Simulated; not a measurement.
Input

```
crystal:
  lattice:
    - [3.0440629431, 0.0, 0.0]
    - [0.0, 3.0440629431, 0.0]
    - [0.0, 0.0, 6.7433072998]
  atoms:
    - { symbol: Be, position: [0.0, 0.0, 0.6725705816] }
    - { symbol: Be, position: [0.0, 0.0, 0.0] }
    - { symbol: Be, position: [0.0, 0.0, 0.3274294184] }
    - { symbol: S, position: [0.5, 0.5, 0.7617235629] }
    - { symbol: S, position: [0.5, 0.5, 0.2382764371] }
basis:
  ecutwfc: 420
kpoints:
  mp_grid: { grid: [12, 12, 6] }
hamiltonian:
  xc: pbe
scf:
  occupations: { method: gaussian, width: 0.1 }
output:
  forces: true
  stress: true
  eigenvalues: true
  write_density: true
  write_potential: true
  elf: true
  volumetric_format: npy
relax:
  adjacent_minimum: "off"
  f_tol: 0.01
  max_steps: 80
  cell: { stress_tol: 0.05 }
```

Launched as:

```sh
dft run input.yaml --threads 1 --pin off --max-ram 2048MiB --backend cpu --events-out ev --progress --plain --runs-dir out
```

Below, planes, directions and counts refer to the conventional cell (a = 3.05 Å, b = 3.05 Å, c = 6.72 Å, α = 90.00°, β = 90.00°, γ = 90.00°).

The fields are those of the relaxed geometry.

Space group P4/mmm; a structure generated by program, which may or may not match a known phase.

All numbers below come from DFT PBE, scalar-relativistic, plane waves, PAW.

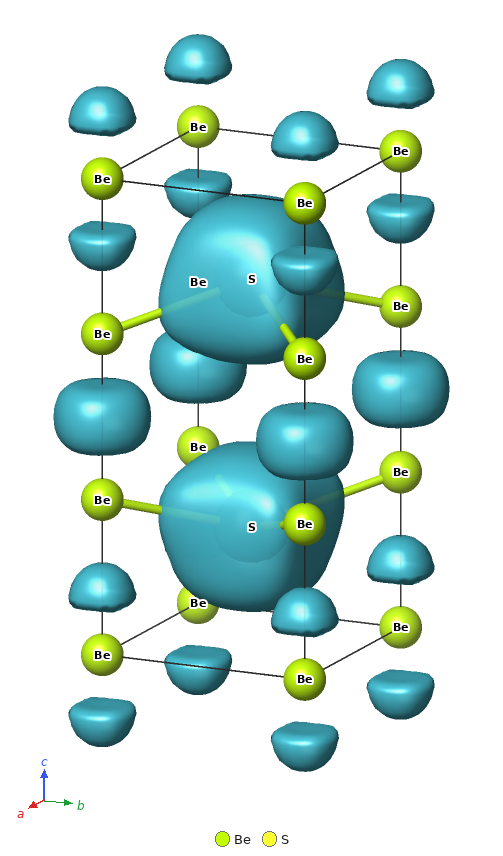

Be₃S₂. Isosurface of the electron localisation function at 0.65 (cyan), seen at an oblique angle. Core shells and regions of very low density are left out. Sticks mark near contacts.

Core electrons are frozen (PAW), and the valence fields are smoothed inside the atomic spheres.

Question: Describe the localisation domains.

Answer: The surface consists of two regions between bonded Be–Be atoms, two regions wrapped around S (the valence shell of each) and one pocket between the atoms, centred on no nucleus (multi-centre or interstitial), counted in one cell of 5 atoms. Any copies at cell faces, edges or corners count once.

Values along some short contacts:
Be–S (2.23 Å): the ELF peaks at about 0.85 in the valence shell of S, 0.8 Å from its nucleus, and is about 0.80 at the midpoint.

Question: Metal or insulator at this level of theory?

Answer: It is gapless in this calculation (a metal or semimetal).

The PBE cell relaxation behind this (5 atoms in its input) needed 42 s of wall time on one thread of Arm Neoverse V1, with a peak memory of 0.39 GiB. The host was shared, so the time is rough. The program was a development build.
